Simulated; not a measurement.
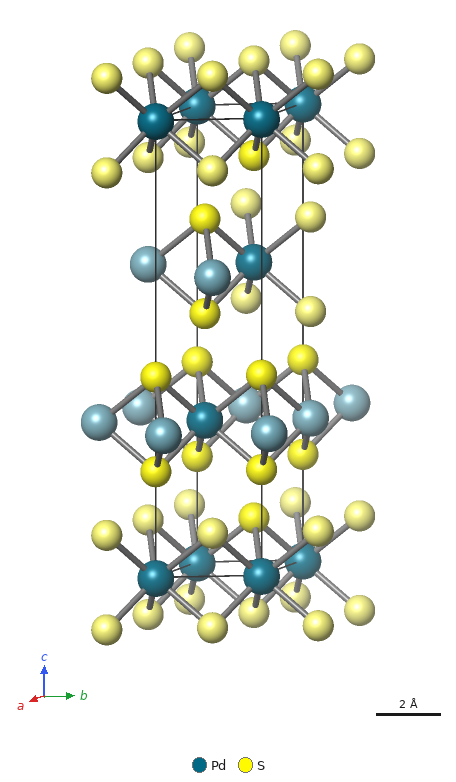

**Figure 1.** The structure as given in the input (ball-and-stick view of the cell 3 times as large as that of the calculation, set on its symmetry axes, seen slightly off an axis; neighbours outside the cell are drawn fainter).

PdS2: geometry relaxation (part 1 of 2)

System: PdS2 (R3m, 3 atoms in the cell).
Method: DFT, r2SCAN+rVV10, plane waves, PAW, no spin polarisation.

The structure was built on a prototype by a generator. The geometry comes from this level: pbe-d3bj.

The program's output:
```
basis.fft_grid_basis auto: the FFT boxes are laid along the combinations [[1, -1, 0], [0, 1, 0], [0, -1, 1]] of the cell's own vectors, 3.376, 5.259 and 3.376 Å long. The dense box has 30×45×30 points. Along the cell's own vectors, as sized, it would have 45×45×45, 2.25 times as many. Of the 6 symmetry operations that the crystal satisfies within crystal.symmetry.tolerance (time reversal apart; of a slab, those that keep its plane) the dense box along the cell's own vectors carries 6, and the one as laid loses 4 of those. basis.fft_grid_basis: typed keeps the cell's own vectors: state it where this run's energies or levels are differenced outside the engine with another run's, or held beside a run that keeps those vectors. Those combinations have planes normal to reciprocal vector 3, as the cell's own vectors have. Each planar average written beside output.write_density, output.write_potential has a row for each plane of the box: 30. The volumetric files lie along those combinations, not along the cell's own vectors: a cube or XSF file states them, and fields.json those of NumPy files.
Engine: dft, x86_64-unknown-linux-gnu
Pseudopotentials: kind: paw
Pseudopotential: Pd, paw, valence charge 18, recommended cutoff 500 eV (meta_gga), Pd.paw
Pseudopotential: S, paw, valence charge 6, recommended cutoff 500 eV (meta_gga), S.paw
Functional definition: r2SCAN+rVV10
  parameter k0 = 0.174
  parameter k1 = 0.065
  parameter a1 = 4.9479
  exchange = r2scan_x(k0 = k0, k1 = k1, a1 = a1)
  correlation = r2scan_c + rvv10(11.95, 0.0093)
Crystal: 3 atoms, lattice volume = 48.210 Å³
Basis set: ecut = 500 eV, 1217 PW (Γ), FFT grids on a1−a2, a2, −a2+a3, exchange–correlation on 120×180×120 points (64 copies of the dense FFT grid, shifted against one another)
Bands: 19, of which v1, the nominal top of the filled ones, is band 15 counted from 1 (14 counted from 0)
Symmetry: 6 space group operations
Space group: R3m (ITA 160), of the structure as read, at distance tolerance 3.6e-5 Å
k-points: 65 of 512 (time reversal used)
Non-local potential: Pd, projectors of the file, l = 0: 2, l = 1: 2, l = 2: 2, l = 3: 1
Non-local potential: S, projectors of the file, l = 0: 2, l = 1: 2, l = 2: 2
PAW form: soft (Blöchl's): semilocal exchange-correlation on the pseudo side does not see the compensation charge
rVV10 density: all electrons in the spheres
PAW frozen core: Pd, regenerated for the run's functional (the file was generated under x = pbe(κ = 0.804, μ = 0.2195149727645171), c = pbe(β = 0.06672455060314922))
PAW frozen core: S, regenerated for the run's functional (the file was generated under x = pbe(κ = 0.804, μ = 0.2195149727645171), c = pbe(β = 0.06672455060314922))
PAW one-centre angular grid: Pd, 590 points (default); XC on 160 Gauss nodes
PAW one-centre angular grid: S, 302 points (default); XC on 160 Gauss nodes
Initial density: superposition of atomic densities (neutral atoms: chi_scale 0, normalization atom), corrected by the library's trained network
Initial wavefunctions: pseudopotential atomic-orbital guess
Functional: x = r2scan, c = r2scan + rvv10(b = 11.95, C = 0.0093); τ floored in thin density (d = 2e-4 eV/Å³)
SCF iter   1: F=—  HF=-8794.140678 eV  |F-HF|=—  |Δ(HF+E_count)|=         —  Δρ=1.26e-2  dr2=4.26e-2  dr2_τ=2.25e-2  ethr=1.77e-3  ⟨swp⟩=5.9  Hψ=6432  notcnv=0
preconditioner: auto → Kerker (q_TF=auto, 2.521 Å⁻¹)  [metal: Δε(μ)=0.063 eV  Ē_g=9.546 eV  σ=0.020 eV  W_gap=0.50  n_scr=14 (ndim 8)  ℏωp=25.1 eV  f_vac=0.000  D(μ)=1.23/eV (n_scr^D=2)]
SCF iter   2: F=—  HF=-8794.167276 eV  |F-HF|=—  |Δ(HF+E_count)|=   2.66e-2  Δρ=7.09e-3  dr2=1.04e-2  dr2_τ=8.40e-4  ethr=1.42e-4  ⟨swp⟩=2.9  Hψ=2697  notcnv=0  defer=2
SCF iter   3: F=—  HF=-8794.166894 eV  |F-HF|=—  |Δ(HF+E_count)|=   3.82e-4  Δρ=2.77e-3  dr2=3.00e-3  dr2_τ=3.26e-4  ethr=3.46e-5  ⟨swp⟩=3.0  Hψ=2443  notcnv=0  defer=2
SCF iter   4: F=—  HF=-8794.166712 eV  |F-HF|=—  |Δ(HF+E_count)|=   1.82e-4  Δρ=6.87e-4  dr2=3.82e-4  dr2_τ=2.19e-5  ethr=1.00e-5  ⟨swp⟩=2.8  Hψ=2022  notcnv=0  defer=2
SCF iter   5: F=—  HF=-8794.166718 eV  |F-HF|=—  |Δ(HF+E_count)|=   5.79e-6  Δρ=2.74e-4  dr2=8.67e-5  dr2_τ=3.02e-6  ethr=1.27e-6  ⟨swp⟩=1.8  Hψ=1677  notcnv=0  defer=2
SCF iter   6: F=—  HF=-8794.166714 eV  |F-HF|=—  |Δ(HF+E_count)|=   3.86e-6  Δρ=7.48e-5  dr2=4.07e-6  dr2_τ=1.77e-7  ethr=2.89e-7  ⟨swp⟩=2.8  Hψ=1839  notcnv=0  defer=2
SCF iter   7: F=—  HF=-8794.166715 eV  |F-HF|=—  |Δ(HF+E_count)|=   4.78e-7  Δρ=2.29e-5  dr2=3.67e-7  dr2_τ=1.11e-8  ethr=1.36e-8  ⟨swp⟩=2.4  Hψ=1872  notcnv=0  defer=2
SCF iter   8: F=-8794.166715 eV  HF=-8794.166715 eV  |F-HF|=4.09e-9  |Δ(HF+E_count)|=   5.13e-9  Δρ=5.87e-6  dr2=2.15e-8  dr2_τ=6.95e-10  ethr=3.33e-10  ⟨swp⟩=8.0  Hψ=7551  notcnv=0
SCF 1 converged in 8 iterations: F = -8794.166715 eV  dr2 = 2.15e-8
  greatest PAW one-centre occupation: 1.003 electrons in one spin orbital (limit 2), on the Pd atom at site 0 (counted from 0), in its partial waves of l = 0
relax step   1: F+E_penalty+E_count = -8794.16671486 eV  Δ(F+E_penalty+E_count) = +0.000e0 eV  max|allowed force component| = 1.756e-1 eV/Å  Δτ_max = 0.0000 Å  P = +1.840 GPa  Ω = 48.210 Å³  (8 SCF iters, dr2 threshold 1.00e-7 eV, accepted)
Crystal: 3 atoms, lattice volume = 49.187 Å³
Basis set: ecut = 500 eV, 1241 PW (Γ), FFT grids on a1−a2, a2, −a2+a3, exchange–correlation on 120×180×120 points (64 copies of the dense FFT grid, shifted against one another)
rVV10 density: all electrons in the spheres
Initial density: handed on by an earlier stage of this run
Initial wavefunctions: those handed on with the density
iter 1 solved again at ethr=2.53e-6 eV; its pass at ethr=3.10e-3 eV (dr2=7.58e-4 eV) is discarded
SCF iter   1: F=—  HF=-8794.158666 eV  |F-HF|=—  |Δ(HF+E_count)|=         —  Δρ=1.48e-3  dr2=7.21e-4  dr2_τ=1.26e-2  ethr=2.53e-6  ⟨swp⟩=2.0  Hψ=8102  notcnv=0
preconditioner: auto → Kerker (q_TF=auto, 2.512 Å⁻¹)  [metal: Δε(μ)=0.034 eV  Ē_g=9.438 eV  σ=0.020 eV  W_gap=0.36  n_scr=14 (ndim 8)  ℏωp=24.8 eV  f_vac=0.000  D(μ)=1.85/eV (n_scr^D=16)]
SCF iter   2: F=—  HF=-8794.175835 eV  |F-HF|=—  |Δ(HF+E_count)|=   1.72e-2  Δρ=1.05e-3  dr2=3.73e-4  dr2_τ=1.74e-5  ethr=2.40e-6  ⟨swp⟩=2.2  Hψ=2483  notcnv=0
SCF iter   3: F=—  HF=-8794.175829 eV  |F-HF|=—  |Δ(HF+E_count)|=   6.25e-6  Δρ=4.80e-4  dr2=1.04e-4  dr2_τ=4.63e-6  ethr=1.24e-6  ⟨swp⟩=2.0  Hψ=1880  notcnv=0
SCF iter   4: F=—  HF=-8794.175836 eV  |F-HF|=—  |Δ(HF+E_count)|=   6.37e-6  Δρ=1.79e-4  dr2=2.61e-5  dr2_τ=3.00e-6  ethr=3.48e-7  ⟨swp⟩=2.0  Hψ=1910  notcnv=0
SCF iter   5: F=—  HF=-8794.175833 eV  |F-HF|=—  |Δ(HF+E_count)|=   2.46e-6  Δρ=8.42e-5  dr2=2.91e-6  dr2_τ=2.29e-7  ethr=8.69e-8  ⟨swp⟩=2.6  Hψ=2153  notcnv=0
SCF iter   6: F=—  HF=-8794.175833 eV  |F-HF|=—  |Δ(HF+E_count)|=   6.85e-8  Δρ=3.07e-5  dr2=1.25e-6  dr2_τ=6.55e-8  ethr=9.70e-9  ⟨swp⟩=3.0  Hψ=2259  notcnv=0
SCF iter   7: F=-8794.175833 eV  HF=-8794.175833 eV  |F-HF|=6.42e-8  |Δ(HF+E_count)|=   1.34e-7  Δρ=1.43e-5  dr2=1.45e-7  dr2_τ=3.25e-9  ethr=1.00e-9  ⟨swp⟩=7.0  Hψ=7759  notcnv=0
SCF 2 converged in 7 iterations: F = -8794.175833 eV  dr2 = 1.45e-7
relax step   2: F+E_penalty+E_count = -8794.17583280 eV  Δ(F+E_penalty+E_count) = -9.118e-3 eV  max|allowed force component| = 1.443e-1 eV/Å  Δτ_max = 0.0172 Å  P = -0.085 GPa  Ω = 49.187 Å³  energy of the carried Pulay correction = -6.368e-4 eV  (7 SCF iters, dr2 threshold 3.00e-7 eV, accepted)
Crystal: 3 atoms, lattice volume = 49.627 Å³
Basis set: ecut = 500 eV, 1259 PW (Γ), FFT grids on a1−a2, a2, −a2+a3, exchange–correlation on 120×180×120 points (64 copies of the dense FFT grid, shifted against one another)
rVV10 density: all electrons in the spheres
iter 1 solved again at ethr=3.90e-6 eV; its pass at ethr=3.10e-3 eV (dr2=1.17e-3 eV) is discarded
SCF iter   1: F=—  HF=-8794.174284 eV  |F-HF|=—  |Δ(HF+E_count)|=         —  Δρ=1.74e-3  dr2=1.13e-3  dr2_τ=4.29e-3  ethr=3.90e-6  ⟨swp⟩=2.0  Hψ=8053  notcnv=0
preconditioner: auto → Kerker (q_TF=auto, 2.509 Å⁻¹)  [metal: Δε(μ)=0.028 eV  Ē_g=9.438 eV  σ=0.020 eV  W_gap=0.31  n_scr=14 (ndim 8)  ℏωp=24.7 eV  f_vac=0.000  D(μ)=2.18/eV (n_scr^D=22)]
SCF iter   2: F=—  HF=-8794.179224 eV  |F-HF|=—  |Δ(HF+E_count)|=   4.94e-3  Δρ=7.49e-4  dr2=1.60e-4  dr2_τ=2.66e-5  ethr=3.77e-6  ⟨swp⟩=2.0  Hψ=2282  notcnv=0
SCF iter   3: F=—  HF=-8794.179238 eV  |F-HF|=—  |Δ(HF+E_count)|=   1.39e-5  Δρ=3.89e-4  dr2=5.28e-5  dr2_τ=2.20e-6  ethr=5.34e-7  ⟨swp⟩=1.6  Hψ=1611  notcnv=0
SCF iter   4: F=—  HF=-8794.179248 eV  |F-HF|=—  |Δ(HF+E_count)|=   1.01e-5  Δρ=9.91e-5  dr2=5.06e-6  dr2_τ=4.03e-7  ethr=1.76e-7  ⟨swp⟩=2.3  Hψ=1931  notcnv=0
SCF iter   5: F=—  HF=-8794.179248 eV  |F-HF|=—  |Δ(HF+E_count)|=   1.66e-7  Δρ=3.54e-5  dr2=1.22e-6  dr2_τ=3.52e-8  ethr=1.69e-8  ⟨swp⟩=2.6  Hψ=2112  notcnv=0
SCF iter   6: F=-8794.179248 eV  HF=-8794.179248 eV  |F-HF|=7.91e-8  |Δ(HF+E_count)|=   1.78e-8  Δρ=1.08e-5  dr2=1.50e-7  dr2_τ=2.47e-9  ethr=1.00e-9  ⟨swp⟩=8.4  Hψ=7800  notcnv=0
SCF 3 converged in 6 iterations: F = -8794.179248 eV  dr2 = 1.50e-7
relax step   3: F+E_penalty+E_count = -8794.17924773 eV  Δ(F+E_penalty+E_count) = -3.415e-3 eV  max|allowed force component| = 1.539e-1 eV/Å  Δτ_max = 0.0147 Å  P = -0.447 GPa  Ω = 49.627 Å³  energy of the carried Pulay correction = -9.196e-4 eV  (6 SCF iters, dr2 threshold 3.00e-7 eV, accepted)
Crystal: 3 atoms, lattice volume = 50.306 Å³
Basis set: ecut = 500 eV, 1283 PW (Γ), FFT grids on a1−a2, a2, −a2+a3, exchange–correlation on 120×180×120 points (64 copies of the dense FFT grid, shifted against one another)
rVV10 density: all electrons in the spheres
iter 1 solved again at ethr=2.77e-5 eV; its pass at ethr=3.10e-3 eV (dr2=8.30e-3 eV) is discarded
SCF iter   1: F=—  HF=-8794.165894 eV  |F-HF|=—  |Δ(HF+E_count)|=         —  Δρ=4.39e-3  dr2=8.25e-3  dr2_τ=1.87e-2  ethr=2.77e-5  ⟨swp⟩=1.8  Hψ=7327  notcnv=0
preconditioner: auto → Kerker (q_TF=auto, 2.503 Å⁻¹)  [metal: Δε(μ)=0.040 eV  Ē_g=9.414 eV  σ=0.020 eV  W_gap=0.39  n_scr=14 (ndim 8)  ℏωp=24.6 eV  f_vac=0.001  D(μ)=2.26/eV (n_scr^D=22)]
SCF iter   2: F=—  HF=-8794.182811 eV  |F-HF|=—  |Δ(HF+E_count)|=   1.69e-2  Δρ=1.72e-3  dr2=8.35e-4  dr2_τ=2.48e-4  ethr=2.75e-5  ⟨swp⟩=2.8  Hψ=2273  notcnv=0
SCF iter   3: F=—  HF=-8794.182864 eV  |F-HF|=—  |Δ(HF+E_count)|=   5.23e-5  Δρ=9.47e-4  dr2=2.67e-4  dr2_τ=1.25e-5  ethr=2.78e-6  ⟨swp⟩=2.1  Hψ=1784  notcnv=0
SCF iter   4: F=—  HF=-8794.182922 eV  |F-HF|=—  |Δ(HF+E_count)|=   5.83e-5  Δρ=1.95e-4  dr2=2.13e-5  dr2_τ=1.91e-6  ethr=8.89e-7  ⟨swp⟩=2.2  Hψ=1840  notcnv=0
SCF iter   5: F=—  HF=-8794.182924 eV  |F-HF|=—  |Δ(HF+E_count)|=   2.51e-6  Δρ=7.95e-5  dr2=4.77e-6  dr2_τ=3.29e-7  ethr=7.10e-8  ⟨swp⟩=2.2  Hψ=1940  notcnv=0
SCF iter   6: F=—  HF=-8794.182925 eV  |F-HF|=—  |Δ(HF+E_count)|=   2.85e-7  Δρ=2.98e-5  dr2=8.40e-7  dr2_τ=2.57e-8  ethr=1.59e-8  ⟨swp⟩=1.2  Hψ=1370  notcnv=0
SCF iter   7: F=-8794.182925 eV  HF=-8794.182925 eV  |F-HF|=1.72e-8  |Δ(HF+E_count)|=   2.48e-8  Δρ=8.21e-6  dr2=6.18e-8  dr2_τ=1.61e-9  ethr=1.00e-9  ⟨swp⟩=8.4  Hψ=8075  notcnv=0
SCF 4 converged in 7 iterations: F = -8794.182925 eV  dr2 = 6.18e-8
relax step   4: F+E_penalty+E_count = -8794.18292465 eV  Δ(F+E_penalty+E_count) = -3.677e-3 eV  max|allowed force component| = 6.123e-2 eV/Å  Δτ_max = 0.0406 Å  P = -0.259 GPa  Ω = 50.306 Å³  energy of the carried Pulay correction = -1.351e-3 eV  (7 SCF iters, dr2 threshold 3.00e-7 eV, accepted)
Crystal: 3 atoms, lattice volume = 50.277 Å³
rVV10 density: all electrons in the spheres
iter 1 solved again at ethr=1.30e-6 eV; its pass at ethr=3.10e-3 eV (dr2=3.90e-4 eV) is discarded
SCF iter   1: F=—  HF=-8794.182293 eV  |F-HF|=—  |Δ(HF+E_count)|=         —  Δρ=1.02e-3  dr2=3.83e-4  dr2_τ=1.65e-3  ethr=1.30e-6  ⟨swp⟩=2.5  Hψ=6621  notcnv=0
preconditioner: auto → Kerker (q_TF=auto, 2.503 Å⁻¹)  [metal: Δε(μ)=0.020 eV  Ē_g=9.442 eV  σ=0.020 eV  W_gap=0.24  n_scr=14 (ndim 8)  ℏωp=24.6 eV  f_vac=0.000  D(μ)=2.27/eV (n_scr^D=22)]
SCF iter   2: F=—  HF=-8794.183255 eV  |F-HF|=—  |Δ(HF+E_count)|=   9.62e-4  Δρ=4.77e-4  dr2=3.45e-5  dr2_τ=1.12e-5  ethr=1.28e-6  ⟨swp⟩=2.0  Hψ=2088  notcnv=0
SCF iter   3: F=—  HF=-8794.183255 eV  |F-HF|=—  |Δ(HF+E_count)|=   4.88e-7  Δρ=2.58e-4  dr2=1.14e-5  dr2_τ=7.70e-7  ethr=1.15e-7  ⟨swp⟩=1.0  Hψ=1235  notcnv=0
SCF iter   4: F=—  HF=-8794.183257 eV  |F-HF|=—  |Δ(HF+E_count)|=   1.96e-6  Δρ=7.68e-5  dr2=1.80e-6  dr2_τ=1.28e-7  ethr=3.79e-8  ⟨swp⟩=2.9  Hψ=2164  notcnv=0
SCF iter   5: F=—  HF=-8794.183257 eV  |F-HF|=—  |Δ(HF+E_count)|=   1.78e-7  Δρ=2.68e-5  dr2=6.12e-7  dr2_τ=3.97e-8  ethr=6.00e-9  ⟨swp⟩=2.8  Hψ=2117  notcnv=0
SCF iter   6: F=-8794.183257 eV  HF=-8794.183257 eV  |F-HF|=1.68e-8  |Δ(HF+E_count)|=   5.98e-8  Δρ=9.51e-6  dr2=6.64e-8  dr2_τ=2.69e-9  ethr=8.14e-10  ⟨swp⟩=8.0  Hψ=7569  notcnv=0
SCF 5 converged in 6 iterations: F = -8794.183257 eV  dr2 = 6.64e-8
relax step   5: F+E_penalty+E_count = -8794.18325735 eV  Δ(F+E_penalty+E_count) = -3.327e-4 eV  max|allowed force component| = 2.870e-2 eV/Å  Δτ_max = 0.0041 Å  P = -0.064 GPa  Ω = 50.277 Å³  energy of the carried Pulay correction = -1.332e-3 eV  (6 SCF iters, dr2 threshold 2.44e-7 eV, accepted)
Crystal: 3 atoms, lattice volume = 50.216 Å³
Basis set: ecut = 500 eV, 1271 PW (Γ), FFT grids on a1−a2, a2, −a2+a3, exchange–correlation on 120×180×120 points (64 copies of the dense FFT grid, shifted against one another)
rVV10 density: all electrons in the spheres
iter 1 solved again at ethr=2.08e-6 eV; its pass at ethr=3.10e-3 eV (dr2=6.23e-4 eV) is discarded
SCF iter   1: F=—  HF=-8794.181831 eV  |F-HF|=—  |Δ(HF+E_count)|=         —  Δρ=1.26e-3  dr2=6.24e-4  dr2_τ=2.55e-3  ethr=2.08e-6  ⟨swp⟩=2.9  Hψ=6446  notcnv=0
preconditioner: auto → Kerker (q_TF=auto, 2.504 Å⁻¹)  [metal: Δε(μ)=0.019 eV  Ē_g=9.451 eV  σ=0.020 eV  W_gap=0.24  n_scr=14 (ndim 8)  ℏωp=24.6 eV  f_vac=0.000  D(μ)=2.31/eV (n_scr^D=22)]
SCF iter   2: F=—  HF=-8794.183300 eV  |F-HF|=—  |Δ(HF+E_count)|=   1.47e-3  Δρ=5.87e-4  dr2=5.10e-5  dr2_τ=1.83e-5  ethr=2.08e-6  ⟨swp⟩=2.0  Hψ=2095  notcnv=0
SCF iter   3: F=—  HF=-8794.183304 eV  |F-HF|=—  |Δ(HF+E_count)|=   4.05e-6  Δρ=3.25e-4  dr2=1.79e-5  dr2_τ=1.14e-6  ethr=1.70e-7  ⟨swp⟩=1.0  Hψ=1235  notcnv=0
SCF iter   4: F=—  HF=-8794.183307 eV  |F-HF|=—  |Δ(HF+E_count)|=   2.88e-6  Δρ=5.95e-5  dr2=2.13e-6  dr2_τ=1.18e-7  ethr=5.98e-8  ⟨swp⟩=2.9  Hψ=2177  notcnv=0
SCF iter   5: F=—  HF=-8794.183307 eV  |F-HF|=—  |Δ(HF+E_count)|=   2.18e-8  Δρ=1.54e-5  dr2=3.14e-7  dr2_τ=6.80e-9  ethr=7.11e-9  ⟨swp⟩=2.6  Hψ=1950  notcnv=0
SCF iter   6: F=—  HF=-8794.183307 eV  |F-HF|=—  |Δ(HF+E_count)|=   9.11e-9  Δρ=1.63e-5  dr2=1.57e-7  dr2_τ=1.54e-8  ethr=1.72e-10  ⟨swp⟩=8.0  Hψ=7546  notcnv=0
SCF iter   7: F=-8794.183307 eV  HF=-8794.183307 eV  |F-HF|=2.73e-10  |Δ(HF+E_count)|=   2.05e-8  Δρ=2.77e-6  dr2=4.03e-9  dr2_τ=3.70e-10  ethr=1.72e-10  ⟨swp⟩=5.3  Hψ=7390  notcnv=0
SCF 6 converged in 7 iterations: F = -8794.183307 eV  dr2 = 4.03e-9
relax step   6: F+E_penalty+E_count = -8794.18330693 eV  Δ(F+E_penalty+E_count) = -4.957e-5 eV  max|allowed force component| = 1.609e-2 eV/Å  Δτ_max = 0.0044 Å  P = +0.127 GPa  Ω = 50.216 Å³  energy of the carried Pulay correction = -1.294e-3 eV  (7 SCF iters, dr2 threshold 5.15e-8 eV, accepted)
Crystal: 3 atoms, lattice volume = 50.280 Å³
rVV10 density: all electrons in the spheres
iter 1 solved again at ethr=2.24e-7 eV; its pass at ethr=3.10e-3 eV (dr2=6.71e-5 eV) is discarded
SCF iter   1: F=—  HF=-8794.183114 eV  |F-HF|=—  |Δ(HF+E_count)|=         —  Δρ=4.13e-4  dr2=7.10e-5  dr2_τ=2.82e-4  ethr=2.24e-7  ⟨swp⟩=2.0  Hψ=6777  notcnv=0
preconditioner: auto → Kerker (q_TF=auto, 2.503 Å⁻¹)  [metal: Δε(μ)=0.016 eV  Ē_g=9.444 eV  σ=0.020 eV  W_gap=0.19  n_scr=14 (ndim 8)  ℏωp=24.6 eV  f_vac=0.000  D(μ)=2.28/eV (n_scr^D=22)]
SCF iter   2: F=—  HF=-8794.183323 eV  |F-HF|=—  |Δ(HF+E_count)|=   2.08e-4  Δρ=1.92e-4  dr2=6.27e-6  dr2_τ=2.21e-6  ethr=2.24e-7  ⟨swp⟩=2.0  Hψ=2143  notcnv=0
SCF iter   3: F=—  HF=-8794.183323 eV  |F-HF|=—  |Δ(HF+E_count)|=   4.47e-7  Δρ=1.09e-4  dr2=2.06e-6  dr2_τ=1.40e-7  ethr=2.09e-8  ⟨swp⟩=1.8  Hψ=1633  notcnv=0
SCF iter   4: F=—  HF=-8794.183324 eV  |F-HF|=—  |Δ(HF+E_count)|=   5.51e-7  Δρ=3.10e-5  dr2=9.19e-7  dr2_τ=8.48e-8  ethr=6.88e-9  ⟨swp⟩=2.6  Hψ=2173  notcnv=0
SCF iter   5: F=—  HF=-8794.183324 eV  |F-HF|=—  |Δ(HF+E_count)|=   1.00e-7  Δρ=1.20e-5  dr2=1.04e-7  dr2_τ=3.88e-9  ethr=3.06e-9  ⟨swp⟩=1.1  Hψ=1297  notcnv=0
SCF iter   6: F=-8794.183324 eV  HF=-8794.183324 eV  |F-HF|=3.25e-9  |Δ(HF+E_count)|=   5.15e-9  Δρ=3.50e-6  dr2=1.17e-8  dr2_τ=2.44e-10  ethr=2.35e-10  ⟨swp⟩=7.0  Hψ=6753  notcnv=0
SCF 7 converged in 6 iterations: F = -8794.183324 eV  dr2 = 1.17e-8
relax step   7: F+E_penalty+E_count = -8794.18332357 eV  Δ(F+E_penalty+E_count) = -1.665e-5 eV  max|allowed force component| = 3.052e-3 eV/Å  Δτ_max = 0.0013 Å  P = -0.017 GPa  Ω = 50.280 Å³  energy of the carried Pulay correction = -1.334e-3 eV  (6 SCF iters, dr2 threshold 7.04e-8 eV, accepted)
rVV10 density: all electrons in the spheres
Initial wavefunctions: pseudopotential atomic-orbital guess (no wavefunctions were taken with the density)
iter 1 solved again at ethr=6.34e-8 eV; its pass at ethr=3.10e-3 eV (dr2=1.90e-5 eV) is discarded
```

The r2SCAN+rVV10 relaxation behind this (3 atoms in its input) took 4.8 min (wall time) on 2 threads (processor not recorded). The command was `dft run input.yaml --threads 2 --pin off --max-ram 2211MiB --backend cpu --events-out ev --progress --plain --runs-dir out`. The program was a development build.
